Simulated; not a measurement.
## Single-point calculation of Li$_{2}$NbO$_{6}$

Li$_{2}$NbO$_{6}$ (P-3m1, 9 atoms in the cell), computed with DFT PBE, scalar-relativistic, plane waves, PAW, spin-polarised.

The structure was made by a generator, so it may or may not be a known phase. Figures and captions count atoms from 1; the log counts them from 0 in places.

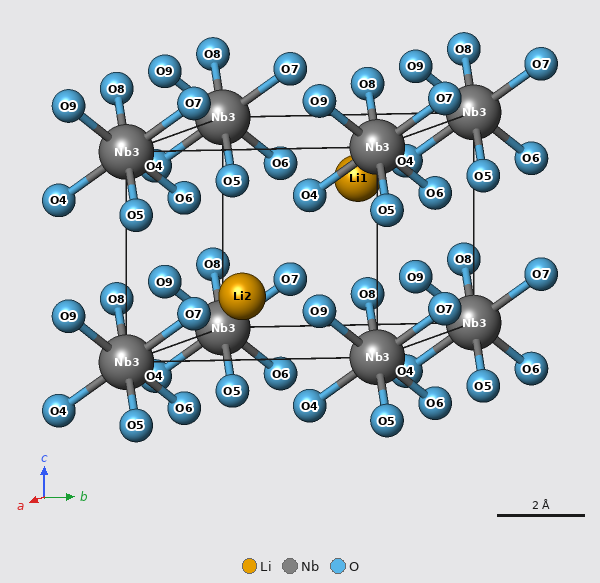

**Figure 1.** The input geometry (ball-and-stick view of the cell of the calculation, seen slightly off an axis; atoms are numbered from 1 in the order of the input). An atom can appear more than once, as a periodic image.

Key numbers

| quantity | value |
| --- | --- |
| outcome | converged |
| space group (tolerance 0.01 Å) | P-3m1 (164) |
| electrons treated | 55 |
| free energy | −8357.6057 eV |
| Fermi energy | 1.154 eV |
| gap on the k-point mesh | none (metallic) |
| net moment of the cell | 5.00 μB |
| integrated absolute moment | 5.90 μB |
| pressure | −13.76 GPa |
| largest force (length of the vector) | 1.910 eV/Å |
| hardware | 1 thread of Intel Xeon @ 2.50GHz (Skylake/Cascade Lake), 189 GiB of memory available, shared host |
| wall time | 15 s |
| peak memory | 0.47 GiB |

Notes

The program warns: spin is on but no starting moments are given. The cell is under a tension of 13.8 GPa at this level, so it is not at its volume of zero pressure.

The input
```yaml
crystal:
  lattice:
    - [5.88357, 0.0, 0.0]
    - [-2.941785, 5.09532108, 0.0]
    - [0.0, 0.0, 4.9421988]
  atoms:
    - { symbol: Li, position: [0.33333333, 0.66666667, 0.75] }
    - { symbol: Li, position: [0.66666667, 0.33333333, 0.25] }
    - { symbol: Nb, position: [0.0, 0.0, 0.0] }
    - { symbol: O, position: [0.83333333, 0.66666667, 0.75] }
    - { symbol: O, position: [0.33333333, 0.16666667, 0.75] }
    - { symbol: O, position: [0.83333333, 0.16666667, 0.75] }
    - { symbol: O, position: [0.16666667, 0.33333333, 0.25] }
    - { symbol: O, position: [0.66666667, 0.83333333, 0.25] }
    - { symbol: O, position: [0.16666667, 0.83333333, 0.25] }
basis:
  ecutwfc: 420
kpoints:
  mp_grid: { grid: [3, 3, 4] }
hamiltonian:
  xc: pbe
scf:
  occupations: { method: gaussian, width: 0.1 }
  lower_state_search: "off"
output:
  forces: true
  stress: true
  eigenvalues: true
  populations: true
magnetization:
  spin_polarized: true
```

Launched with:
```bash
dft run input.yaml --threads 1 --pin off --max-ram 2560MiB --backend cpu --events-out ev --progress --plain --runs-dir out
```

What the program printed
```
band count auto-derived: 38 (N_el = 55.0; filled up to band 28; 37 by the electrons, moments and atoms)
Engine: dft, x86_64-unknown-linux-gnu
Pseudopotentials: kind: paw
Pseudopotential: Li, paw, valence charge 3, recommended cutoff 420 eV (normal), Li.paw
Pseudopotential: Nb, paw, valence charge 13, recommended cutoff 420 eV (normal), Nb.paw
Pseudopotential: O, paw, valence charge 6, recommended cutoff 420 eV (normal), O.paw
Functional definition: PBE
  parameter kappa = 0.804
  parameter beta = 0.06672455060314922
  exchange = pbe_x(kappa = kappa, mu = beta*pi^2/3)
  correlation = pbe_c(beta = beta)
Crystal: 9 atoms, lattice volume = 148.161 Å³
Basis set: ecut = 420 eV, 2861 PW (Γ), exchange–correlation on 80×80×72 points (8 copies of the dense FFT grid, shifted against one another)
Bands: 38, of which v1, the nominal top of the filled ones, is band 28 counted from 1 (27 counted from 0)
Symmetry: 12 space group operations
Space group: P-3m1 (ITA 164), of the structure as read, at distance tolerance 5.3e-5 Å
k-points: 10 of 36
Non-local potential: Li, projectors of the file, l = 0: 3, l = 1: 2, l = 2: 1
Non-local potential: Nb, projectors of the file, l = 0: 3, l = 1: 2, l = 2: 2, l = 3: 1
Non-local potential: O, projectors of the file, l = 0: 2, l = 1: 2, l = 2: 1
PAW form: soft (Blöchl's): semilocal exchange-correlation on the pseudo side does not see the compensation charge
PAW one-centre angular grid: Li, 110 points (default); XC on 64 Gauss nodes
PAW one-centre angular grid: Nb, 590 points (default); XC on 64 Gauss nodes
PAW one-centre angular grid: O, 110 points (default); XC on 64 Gauss nodes
Initial density: superposition of atomic densities (chi_scale 0.1, normalization cell, long waves kept (reshape's long-wave potential 0.06 eV rms))
Initial wavefunctions: pseudopotential atomic-orbital guess
Functional: x = pbe(κ = 0.804, μ = 0.2195149727645171), c = pbe(β = 0.06672455060314922)
SCF iter   1: F=—  HF=-8356.633276 eV  |F-HF|=—  |Δ(HF+E_count)|=         —  Δρ=2.73e-2 (↑2.73e-2 ↓2.73e-2)  dr2=3.22e0  dr2_m=0.00e0  M=0.000 μB ∫|m|=0.000 μB  β_m=0.30  ethr=3.10e-3  ⟨swp⟩=5.3  Hψ=1353  notcnv=0  defer=11
preconditioner: auto → Kerker (q_TF=auto, 2.313 Å⁻¹)  [metal: Δε(μ)=0.010 eV  Ē_g=9.748 eV  σ=0.100 eV  W_gap=0.06  n_scr=26 (ndim 8)  ℏωp=20.0 eV  f_vac=0.000  D(μ)=22.73/eV (n_scr^D=368)]
spin=Collinear: Kerker preconditioning applied to the charge; magnetization (m = ρ↑ − ρ↓) channel mixes plain (no charge-response kernel on spin).
SCF iter   2: F=—  HF=-8356.348818 eV  |F-HF|=—  |Δ(HF+E_count)|=   2.84e-1  Δρ=1.71e-2 (↑1.71e-2 ↓1.71e-2)  dr2=1.11e0  dr2_m=0.00e0  M=0.000 μB ∫|m|=0.000 μB  β_m=0.50  ethr=3.10e-3  ⟨swp⟩=2.0  Hψ=518  notcnv=0  defer=20
SCF iter   3: F=—  HF=-8355.575171 eV  |F-HF|=—  |Δ(HF+E_count)|=   7.74e-1  Δρ=5.51e-2 (↑5.51e-2 ↓5.42e-2)  dr2=2.35e-1  dr2_m=3.99e0  M=5.000 μB ∫|m|=5.000 μB  ethr=2.02e-3  ⟨swp⟩=2.0  Hψ=417  notcnv=0  defer=22
Mixer restart at iter 3: flushing history
SCF iter   4: F=—  HF=-8357.459988 eV  |F-HF|=—  |Δ(HF+E_count)|=         —  Δρ=1.44e-2 (↑1.22e-2 ↓1.44e-2)  dr2=2.64e-1  dr2_m=1.81e-1  M=5.000 μB ∫|m|=5.540 μB  β_m=0.50  ethr=4.27e-4  ⟨swp⟩=3.5  Hψ=1669  notcnv=0  defer=37
SCF iter   5: F=—  HF=-8357.529840 eV  |F-HF|=—  |Δ(HF+E_count)|=   6.99e-2  Δρ=8.90e-3 (↑8.23e-3 ↓8.90e-3)  dr2=1.14e-1  dr2_m=7.83e-2  M=5.000 μB ∫|m|=5.659 μB  β_m=0.75  ethr=4.27e-4  ⟨swp⟩=2.0  Hψ=968  notcnv=0  defer=43
SCF iter   6: F=—  HF=-8357.604771 eV  |F-HF|=—  |Δ(HF+E_count)|=   7.49e-2  Δρ=2.44e-3 (↑1.39e-3 ↓2.44e-3)  dr2=3.09e-2  dr2_m=5.98e-4  M=5.000 μB ∫|m|=5.905 μB  β_m=0.70  ethr=2.07e-4  ⟨swp⟩=2.0  Hψ=1248  notcnv=0  defer=43
SCF iter   7: F=—  HF=-8357.603922 eV  |F-HF|=—  |Δ(HF+E_count)|=   8.49e-4  Δρ=1.01e-3 (↑5.70e-4 ↓1.01e-3)  dr2=4.81e-3  dr2_m=1.56e-4  M=5.000 μB ∫|m|=5.912 μB  β_m=0.85  ethr=5.63e-5  ⟨swp⟩=2.3  Hψ=910  notcnv=0  defer=43
SCF iter   8: F=—  HF=-8357.605390 eV  |F-HF|=—  |Δ(HF+E_count)|=   1.47e-3  Δρ=3.77e-4 (↑3.77e-4 ↓2.60e-4)  dr2=1.02e-3  dr2_m=4.33e-5  M=5.000 μB ∫|m|=5.914 μB  β_m=0.92  ethr=8.75e-6  ⟨swp⟩=2.0  Hψ=994  notcnv=0  defer=43
SCF iter   9: F=—  HF=-8357.605567 eV  |F-HF|=—  |Δ(HF+E_count)|=   1.77e-4  Δρ=9.64e-5 (↑8.16e-5 ↓9.64e-5)  dr2=1.23e-4  dr2_m=1.11e-6  M=5.000 μB ∫|m|=5.907 μB  β_m=0.96  ethr=1.86e-6  ⟨swp⟩=2.3  Hψ=979  notcnv=0  defer=43
SCF iter  10: F=—  HF=-8357.605574 eV  |F-HF|=—  |Δ(HF+E_count)|=   7.01e-6  Δρ=3.31e-5 (↑3.01e-5 ↓3.31e-5)  dr2=1.11e-5  dr2_m=1.26e-7  M=5.000 μB ∫|m|=5.905 μB  β_m=0.98  ethr=2.24e-7  ⟨swp⟩=2.0  Hψ=957  notcnv=0  defer=43
SCF iter  11: F=—  HF=-8357.605664 eV  |F-HF|=—  |Δ(HF+E_count)|=   9.04e-5  Δρ=1.23e-5 (↑1.05e-5 ↓1.23e-5)  dr2=8.33e-7  dr2_m=6.09e-8  M=5.000 μB ∫|m|=5.905 μB  β_m=0.99  ethr=2.02e-8  ⟨swp⟩=2.0  Hψ=1143  notcnv=0  defer=47
SCF iter  12: F=-8357.605665 eV  HF=-8357.605665 eV  |F-HF|=7.47e-8  |Δ(HF+E_count)|=   1.02e-6  Δρ=3.92e-6 (↑2.06e-6 ↓3.92e-6)  dr2=3.64e-8  dr2_m=5.21e-9  M=5.000 μB ∫|m|=5.905 μB  ethr=1.82e-10  ⟨swp⟩=8.1  Hψ=3162  notcnv=0
SCF 1 converged in 12 iterations: F = -8357.605665 eV  dr2 = 3.64e-8
  greatest PAW one-centre occupation: 1.000 electrons in one spin orbital (limit 2), on the Li atom at site 1 (counted from 0), in its partial waves of l = 0
```

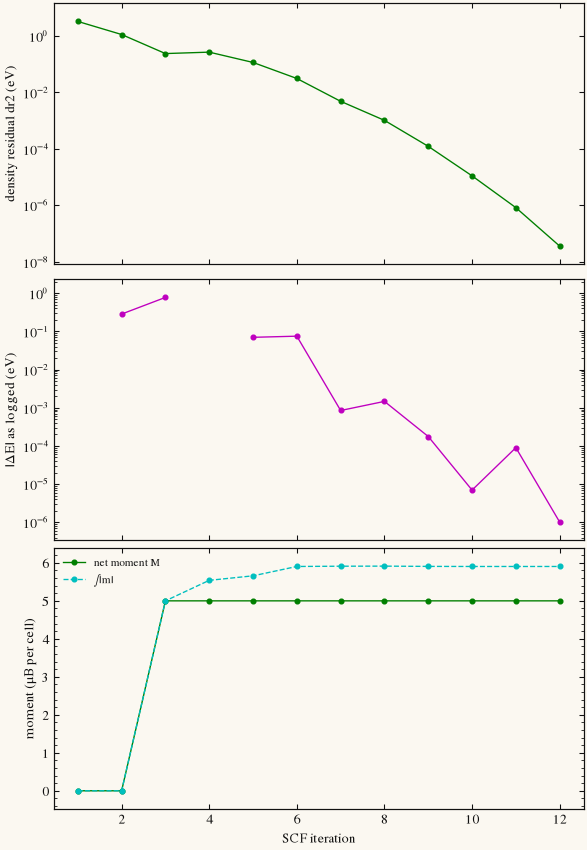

**Figure 2.** Convergence of the self-consistent field: density residual dr2, size of the energy change and magnetic moment against the SCF iteration. The residual falls almost steadily, with no more than small rises. The net moment goes from 0.0 to 5.0 μB per cell.

```
SCF converged after 12 iterations
Magnetization: 5.0000 μB (30.0000 up, 25.0000 down)
Absolute magnetization: 5.9048 μB (∫|ρ↑−ρ↓|, with the PAW one-centre terms)
Spin contamination: 0.0938 ħ² per cell (⟨S²⟩ above its minimum at these occupations)
Per-site moments (μB) at R_I (Å): [(-0.011549828983328772, 1.2134863119112747), (-0.011549828983328734, 1.2134863119112744), (-0.20356468775493375, 0.8663759723127706), (0.8227647896272418, 0.8663759723127709), (0.8227647896272412, 0.8663759723127706), (0.8227647896272418, 0.8663759723127709), (0.822764789627242, 0.8663759723127709), (0.8227647896272413, 0.8663759723127709), (0.8227647896272422, 0.8663759723127709)]
Free energy (F): -8357.605665 eV
Harris-Foulkes:  -8357.605665 eV  (|F-HF|=7.47e-8)
Internal energy: -8357.585282 eV  (E = F + TS)
E sigma→0 (E₀):  -8357.595474 eV
Entropy (-TS):   -0.020383 eV (-2.265 meV/atom)
Fermi energy:    1.154461 eV
--- Per-component energies (eV) ---
  E_band       = -660.957942
  E_kinetic    = 1438.885518
  E_local      = -4379.540751  (includes V_loc(G=0)·N_el)
  E_nonlocal   = 338.385573
  E_hartree    = 1531.038004
  E_xc         = -624.468434
  E_vxc        = -784.238498  (∫ρ·V_xc dr)
  E_paw        = -4054.698453  (= ΣΔE_a)
  E_vpaw       = -336.536850  (= ΣTr[D̂ρ^β])
  E_aug_tail   = 0.013981  (compensation charges beyond the density's cutoff)
  E_ewald      = -2607.200720
  E_smearing   = -0.020383  (= −TS)
  E_closure    = -0.000000  (closes the sum)
  Σ components = -8357.605665   (vs F -8357.605665, Δ=0.00e0)
--- Forces (eV/Å), atoms counted from 1 ---
  atom   1  Li    -0.00000000     0.00000000    -0.32101520
  atom   2  Li     0.00000000    -0.00000000     0.32101520
  atom   3  Nb     0.00000000     0.00000000     0.00000000
  atom   4  O      0.00000000     1.45674288     1.23524482
  atom   5  O     -1.26157634    -0.72837144     1.23524482
  atom   6  O      1.26157634    -0.72837144     1.23524482
  atom   7  O     -0.00000000    -1.45674288    -1.23524482
  atom   8  O      1.26157634     0.72837144    -1.23524482
  atom   9  O     -1.26157634     0.72837144    -1.23524482
  max |Σ_I F_I| component: 4.44e-16 eV/Å
--- Stress (GPa, compression-positive) ---
      -12.816178       0.000000      -0.000000
        0.000000     -12.816178       0.000000
       -0.000000       0.000000     -15.634281
  P = ⅓ Tr σ = -13.7555 GPa (-137.555 kbar)
--- Band table (eV; the first three rows and the last of 20) ---
  k-point 0 ↑: bands = ["-53.6322", "-44.3208", "-44.3206", "-29.6586", "-29.6586", "-29.6139", "-16.0497", "-15.4880", "-15.4880", "-15.2711", "-15.2440", "-15.2440", "-2.6775", "-2.2466", "-2.2466", "-2.0244", "-1.5872", "-1.5872", "-1.3028", "-1.0228", "-1.0228", "-0.8009", "-0.8009", "-0.2610", "-0.0072", "-0.0072", "0.0472", "0.2733", "0.2733", "0.3234", "4.5072", "4.5637", "4.5637", "5.9405", "8.1264", "8.1264", "8.7079", "10.0740"]
  k-point 1 ↑: bands = ["-53.6321", "-44.3208", "-44.3206", "-29.6584", "-29.6584", "-29.6151", "-15.9621", "-15.5418", "-15.5418", "-15.3667", "-15.1872", "-15.1872", "-2.4513", "-2.2533", "-2.2533", "-1.9389", "-1.8016", "-1.8016", "-1.4037", "-1.1551", "-1.1551", "-0.5338", "-0.5338", "-0.3355", "-0.1852", "0.0848", "0.0848", "0.2384", "0.3256", "0.3256", "4.5511", "4.5511", "4.5853", "6.4233", "8.1362", "8.1362", "8.3908", "10.1695"]
  k-point 2 ↑: bands = ["-53.6321", "-44.3207", "-44.3207", "-29.6582", "-29.6582", "-29.6162", "-15.8294", "-15.5821", "-15.5821", "-15.5074", "-15.1439", "-15.1439", "-2.3246", "-2.3246", "-2.0972", "-1.8155", "-1.7606", "-1.7606", "-1.5947", "-1.4408", "-1.4408", "-0.7711", "-0.2252", "-0.2252", "-0.0448", "0.0891", "0.0960", "0.0960", "0.3820", "0.3820", "4.5379", "4.5379", "4.6406", "7.2056", "7.8420", "8.1503", "8.1503", "10.0892"]
  k-point 9 ↓: bands = ["-53.8640", "-44.3316", "-44.3316", "-29.9113", "-29.9113", "-29.8795", "-14.2687", "-14.2687", "-14.2484", "-13.8813", "-13.7663", "-13.7663", "-1.7011", "-1.7011", "-1.0859", "-1.0859", "-0.5921", "-0.2614", "-0.1196", "-0.1196", "0.2560", "0.5819", "0.8495", "0.8495", "0.9344", "1.2365", "1.3709", "1.3709", "1.7921", "1.7921", "4.7190", "4.7190", "5.1372", "7.7140", "7.7140", "8.8663", "8.8663", "9.6879"]
--- Löwdin populations: 9 sites ---
  site symbol       q [e]    m [muB]
     0     Li      2.2212    -0.0266
     1     Li      2.2212    -0.0266
     2     Nb     11.5434    -0.4934
     3      O      6.4603     0.9328
     4      O      6.4603     0.9328
     5      O      6.4603     0.9328
     6      O      6.4603     0.9328
     7      O      6.4603     0.9328
     8      O      6.4603     0.9328
  spilling = 0.004593 (of n_electrons = 55.000000)
```

File populations.tsv
```
# site	symbol	l	j	q_up	q_dn
# orbitals = lowdin
# n_electrons = 55.000000
# spilling = 0.004593
0	Li	0_1S	-	0.996348	0.996490
0	Li	0_2S	-	0.100976	0.127399
1	Li	0_1S	-	0.996348	0.996490
1	Li	0_2S	-	0.100976	0.127399
2	Nb	0_4S	-	0.981471	0.980893
2	Nb	0_5S	-	0.198300	0.223746
2	Nb	1_4P	-	2.995958	2.992923
2	Nb	2_4D	-	1.349292	1.820864
3	O	0_2S	-	0.947754	0.942675
3	O	1_2P	-	2.748781	1.821044
4	O	0_2S	-	0.947754	0.942675
4	O	1_2P	-	2.748781	1.821044
5	O	0_2S	-	0.947754	0.942675
5	O	1_2P	-	2.748781	1.821044
6	O	0_2S	-	0.947754	0.942675
6	O	1_2P	-	2.748781	1.821044
7	O	0_2S	-	0.947754	0.942675
7	O	1_2P	-	2.748781	1.821044
8	O	0_2S	-	0.947754	0.942675
8	O	1_2P	-	2.748781	1.821044
```

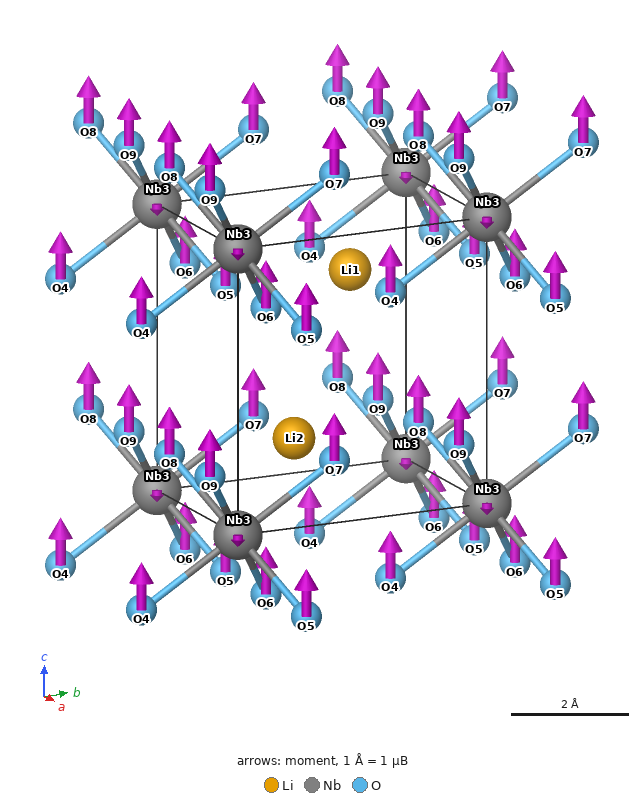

**Figure 3.** Magnetic moments of the sites as pink arrows (ball-and-stick view of the cell of the calculation, seen slightly off an axis; atoms are numbered from 1 in the order of the input); small moments hardly show. The run is collinear, so the axis drawn is arbitrary. Site moments: all 6 O atoms (0.82 μB); Nb3 (−0.20 μB). They are counted near the atoms and needn't add up to the moment of the cell.

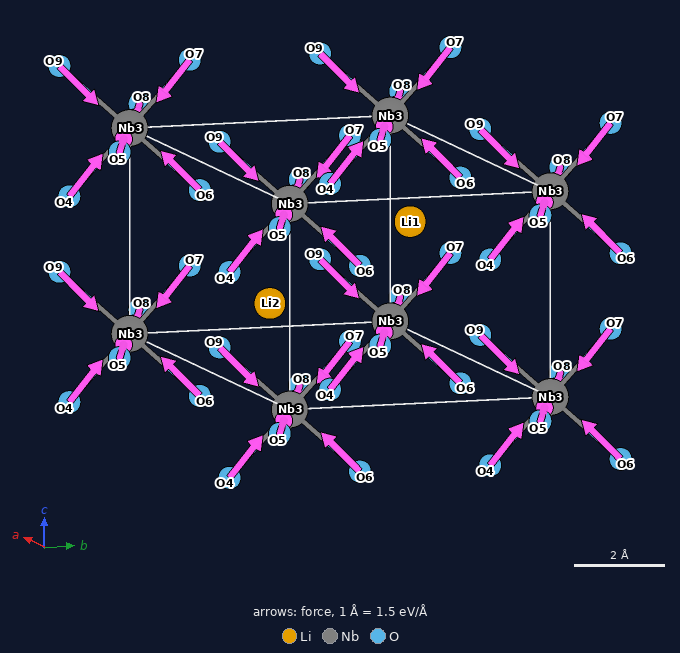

**Figure 4.** Forces on the atoms as pink arrows (ball-and-stick view of the cell of the calculation, seen at an oblique angle; atoms are numbered from 1 in the order of the input). The largest act on all 6 O atoms (1.91 eV/Å). The geometry is not a stationary point of this energy.
